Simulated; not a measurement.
Given this structure, the input geometry of an electronic-structure calculation (not necessarily at equilibrium); the starting structure was generated, so it need not be a known form of this composition, written in its standard cell:

```yaml
crystal:
  lattice:
    - [2.87384, 0.00000, 0.00000]
    - [-1.43692, 2.48882, 0.00000]
    - [0.00000, 0.00000, 4.59531]
  atoms:
    - { symbol: Al, position: [0.33333, 0.66667, 0.75000] }
    - { symbol: Al, position: [0.66667, 0.33333, 0.25000] }
```

Q: What does the kinematic electron diffraction pattern along [311] look like at 80 kV (B = 1 Å²)?

A: The spots form an oblique net whose two shortest vectors correspond to d = 2.19 Å and 1.69 Å, 87.0° apart. They are 0 -1 1 and -1 1 2. The pattern has symmetry 2. A glide plane extinguishes reflections such as 1 -2 -1, 2 -1 -5; reflections such as 0 3 -3 are allowed by the space group but vanish because the atoms sit on special positions.

Strongest reflections with d > 0.80 Å, one of each family (|F|² from tabulated Gaussian fits of the electron scattering factors, times a small damping for the curvature of the Ewald sphere):

```
    hkl  d (Å)  I (strongest = 100)
 0 1 -1  2.188                  100
 1 0 -3  1.304                   21
1 -1 -2  1.688                   16
 1 1 -4  0.897                    7
 0 2 -2  1.094                    4
2 -3 -3  0.802                    3
```

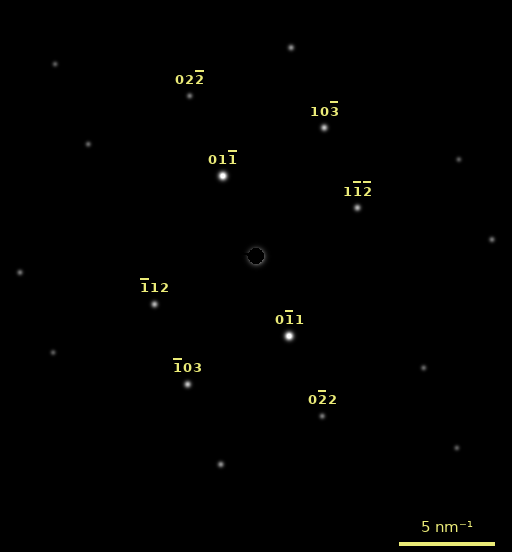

Calculated pattern, seen from the source side with [311] pointing towards the source.

Timing: the HSE06 single point behind this (2 atoms in its input) took 78 s (wall time) on 4 threads (processor not recorded). The program was a development build.
